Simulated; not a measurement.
```xyz
15
Lattice="4.2095 0.0000 0.0000 -2.1048 3.6456 0.0000 0.0000 0.0000 29.1340" Properties=species:S:1:pos:R:3 pbc="T T T"
Bi    0.0000    2.4304    1.9161
Bi    0.0000    0.0000   11.6277
Bi    2.1048    1.2152   21.3389
Bi    0.0000    2.4304    7.8851
Bi    0.0000    0.0000   17.5963
Bi    2.1048    1.2152   27.3079
Se    0.0000    0.0000    0.0743
Se    2.1048    1.2152    9.7858
Se    0.0000    2.4304   19.4970
Te    0.0000    0.0000    6.0908
Te    2.1048    1.2152   15.8020
Te    0.0000    2.4304   25.5135
Se    2.1048    1.2152    3.4562
Se    0.0000    2.4304   13.1674
Se    0.0000    0.0000   22.8786
```

Space group R3m; a generated structure, not necessarily the stable one.

Theory: DFT PBEsol, scalar-relativistic, plane waves, PAW.

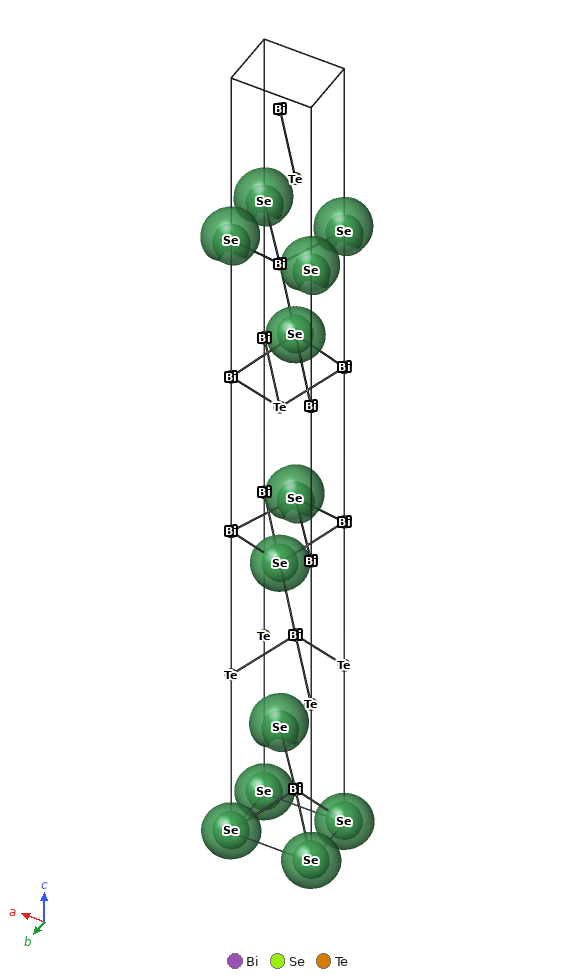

Bi2TeSe2. Isosurface of the ELF at 0.75 (green), seen at an oblique angle. Core shells and regions of very low density are left out. Sticks mark near contacts.

> Where are the electrons localised?

The ELF exceeds this value in six regions wrapped around Se (the valence shell of each), counted in one cell of 15 atoms. Regions shared between cells count once.

Values along some short contacts:
Bi–Se (2.88 Å): the ELF is about 0.45 at the midpoint and 0.35 at its lowest between the atoms. Bi–Te (3.02 Å): the ELF peaks at about 0.65 in the valence shell of Te, 1.3 Å from its nucleus, and drops to about 0.35 between the two atoms.

Cost: the PBEsol cell relaxation behind this (5 atoms in its input) took 6.7 min of wall time on 2 threads of Arm Neoverse V1, with a peak memory of 1.1 GiB. The command was `dft run input.yaml --threads 2 --pin off --max-ram 5120MiB --backend cpu --events-out ev --progress --plain --runs-dir out`. The host was shared, and the program was a development build.
